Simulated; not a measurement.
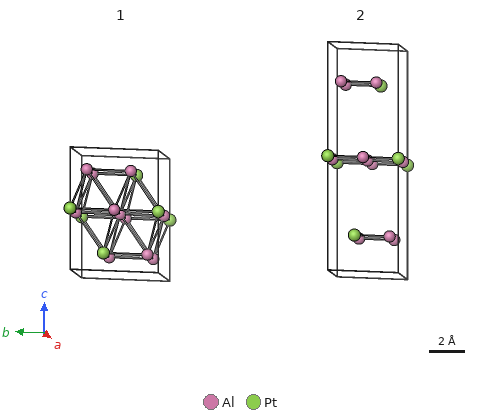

Two geometries of crystalline Al₃Pt (a generated structure, set up in R-3m) (coarse preliminary run), drawn at one scale. One is the start of a relaxation, the other its converged end. A ball-and-stick model of the conventional cell (3 times the calculation's cell), seen from a free direction. Lengths and directions refer to the drawn axes.

All numbers below come from an electronic-structure code, DFT PBE, scalar-relativistic, plane waves, PAW. Set-up: plane-wave cutoff 420 eV; k-point mesh 6 × 6 × 6; occupations gaussian; smearing width 0.1 eV; no spin polarisation; cell and atoms relaxed; force threshold 0.04 eV/Å; at most 70 steps.

**Which one is relaxed?**

Structure 1 is the relaxed one. The energy falls by 8.547 eV per cell of the calculation in 15 accepted moves (19 points after the start). All forces vanish by symmetry, so only the cell relaxes. Pressure: 73.14 GPa at the start and 0.14 GPa at the end. The line search rejected the trial steps at points 12, 17 of the run, counted from 0. At 2 points the geometry stayed and the basis and grid were re-selected for the new cell (energy shift of 0.127 eV per cell of the calculation at most each time). The atoms keep their places relative to the cell (all moves are under 0.005 Å). The volume changes by −16.2 %, with a = b 4.386 → 5.486 Å (+25.1 %), c 13.139 → 7.038 Å (−46.4 %). Among the contacts that change: Al–Pt 4.559 → 2.831 Å, Al–Al 4.559 → 2.831 Å, Al–Pt 2.193 → 2.743 Å, Al–Al 2.193 → 2.743 Å. New near contacts form: Al–Al (4.56 → 2.83 Å), Al–Pt (4.56 → 2.83 Å). The space group stays R-3m (No. 166). Cost: 2.1 min on 1 thread of Intel(R) Xeon(R) Processor @ 2.50GHz (Skylake/Cascade Lake), with other jobs on the host, peak memory 0.4 GiB.
